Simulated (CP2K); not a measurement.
## GePd: 6 runs along one coordinate

System: GePd (2 atoms in the cell).
Method: Kohn-Sham DFT of a periodic cell, PBEsol, GTH-PBE with UZH-TZVP basis, no spin polarisation (CP2K 2026.2).

The 6 runs differ only in the geometry, by an even scaling of the cell at fixed fractional positions. The structure was built on a prototype by a generator; it need not be a known phase.

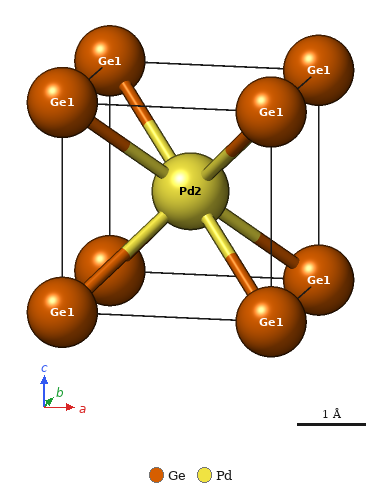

Figure 1. The structure of run 4 (ball-and-stick view of the cell of the calculation, seen slightly off an axis; atoms are numbered from 1 in the order of the input). An atom can appear more than once, as a periodic image.

### Input of run 4
```
&GLOBAL
  PROJECT gepd_eos
  RUN_TYPE ENERGY_FORCE
  PRINT_LEVEL LOW
&END GLOBAL
&FORCE_EVAL
  METHOD QS
  STRESS_TENSOR ANALYTICAL
  &DFT
    BASIS_SET_FILE_NAME BASIS_MOLOPT_UZH
    POTENTIAL_FILE_NAME POTENTIAL_UZH
    WFN_RESTART_FILE_NAME previous-RESTART.kp
    &MGRID
      CUTOFF 500
      REL_CUTOFF 60
      NGRIDS 4
    &END MGRID
    &QS
      METHOD GPW
      EPS_DEFAULT 1.0E-9
    &END QS
    &KPOINTS
      SCHEME MONKHORST-PACK 8 8 8
      GAMMA_CENTERED T
      SYMMETRY T
      SYMMETRY_BACKEND SPGLIB
    &END KPOINTS
    &SCF
      SCF_GUESS RESTART
      EPS_SCF 1.0E-6
      MAX_SCF 100
      ADDED_MOS 13
      CHOLESKY OFF
      EPS_EIGVAL 1.0E-7
      &DIAGONALIZATION ON
        ALGORITHM STANDARD
      &END DIAGONALIZATION
      &MIXING ON
        METHOD BROYDEN_MIXING
        ALPHA 0.4
        BETA 1.5
        NBUFFER 8
      &END MIXING
      &SMEAR ON
        METHOD FERMI_DIRAC
        ELECTRONIC_TEMPERATURE [K] 1160.452
      &END SMEAR
    &END SCF
    &XC
      &XC_FUNCTIONAL
        &GGA_X_PBE_SOL
        &END GGA_X_PBE_SOL
        &GGA_C_PBE_SOL
        &END GGA_C_PBE_SOL
      &END XC_FUNCTIONAL
    &END XC
    &PRINT
      &KPOINTS ON
      &END KPOINTS
      &MULLIKEN ON
      &END MULLIKEN
      &MO ON
        ENERGIES T
        OCCUPATION_NUMBERS T
        &EACH
          QS_SCF 0
        &END EACH
        ADD_LAST NUMERIC
      &END MO
    &END PRINT
  &END DFT
  &SUBSYS
    &CELL
      A 3.1926750492 0.0000000000 0.0000000000
      B 0.0000000000 3.1926750492 0.0000000000
      C 0.0000000000 0.0000000000 3.1926750492
      PERIODIC XYZ
    &END CELL
    &COORD
      SCALED
      Ge  0.0000000000 0.0000000000 0.0000000000
      Pd  0.5000000000 0.5000000000 0.5000000000
    &END COORD
    &KIND Ge
      BASIS_SET TZVP-MOLOPT-PBE-GTH-q4
      POTENTIAL GTH-PBE-q4
    &END KIND
    &KIND Pd
      BASIS_SET TZVP-MOLOPT-PBE-GTH-q18
      POTENTIAL GTH-PBE-q18
    &END KIND
    &PRINT
      &ATOMIC_COORDINATES ON
      &END ATOMIC_COORDINATES
      &CELL ON
      &END CELL
    &END PRINT
  &END SUBSYS
  &PRINT
    &FORCES ON
    &END FORCES
    &STRESS_TENSOR ON
    &END STRESS_TENSOR
  &END PRINT
&END FORCE_EVAL
```

Command:
```bash
OMP_NUM_THREADS=1 cp2k.psmp -i gepd_eos.inp -o gepd_eos.out
```

Lattice vectors (Å) and fractional positions of run 4:
```
   3.192675    0.000000    0.000000
   0.000000    3.192675    0.000000
   0.000000    0.000000    3.192675
Ge  0.000000  0.000000  0.000000
Pd  0.500000  0.500000  0.500000
```

Run 2 differs from it as follows:
```diff
-      A 3.1926750492 0.0000000000 0.0000000000
-      B 0.0000000000 3.1926750492 0.0000000000
-      C 0.0000000000 0.0000000000 3.1926750492
+      A 3.1288043399 0.0000000000 0.0000000000
+      B 0.0000000000 3.1288043399 0.0000000000
+      C 0.0000000000 0.0000000000 3.1288043399
```

### Results, with one run withheld

| run | volume per atom (Å³) | free energy per atom, from the lowest run given (meV) | pressure (GPa) |
| --- | --- | --- | --- |
| 1 | 14.996 | 13.24 | 6.63 |
| 2 | 15.315 | ? | ? |
| 3 | 15.634 | 0.00 | 0.27 |
| 4 | 16.272 | 9.29 | −4.74 |
| 5 | 16.591 | 20.87 | −6.84 |
| 6 | 16.910 | 36.36 | −8.69 |

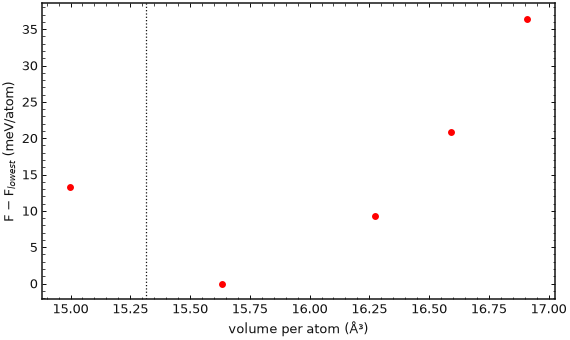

Figure 2. Free energy per atom of the runs given; the dotted line marks run 2.

Estimate the energy of run 2 from the others.

A cubic polynomial in V^(−2/3) (the Birch–Murnaghan form), fitted to the 5 runs given, misses them by at most 0.01 meV per atom. With x = V^(−2/3) − 0.15713 Å⁻², it reads F = 3.9242 − 3031.8 x + 5.7743e+05 x² + 1.5454e+06 x³ (meV per atom). At run 2 it gives 3.46 meV per atom, and the run itself gives 3.46. The slope of the fit gives a pressure −dF/dV of 3.26 GPa there, and the run prints 3.26 GPa. The fit has its minimum at 15.665 Å³ per atom, where V d²F/dV² gives 137 GPa: the bulk modulus at this level, since symmetry fixes the shape and the positions.

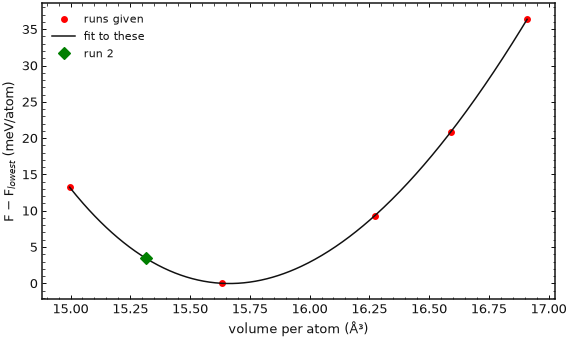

Figure 3. The fit and the withheld run.

### Some lines of the output (run 2)
```
[...]
 CELL| Volume [angstrom^3]:                                            30.629169
 CELL_REF| Volume [angstrom^3]:                                        30.629169
                        Smear method:                                FERMI_DIRAC
  Step     Update method      Time    Convergence         Total energy    Change
  Fermi energy:                                                 0.43682726921294
  Total energy:                                              -130.46117549286870
  Total energy (extrapolated to T->0):                       -130.46063386365472
 MO| E(Fermi):            0.436827 a.u.         11.886675 eV
```

Cost: 6 timed runs behind this (PBEsol single point; inputs of 2 atoms) took 25 to 34 s of wall time each (median 28 s), on one thread of Arm Neoverse V1. The hosts were shared with other jobs.
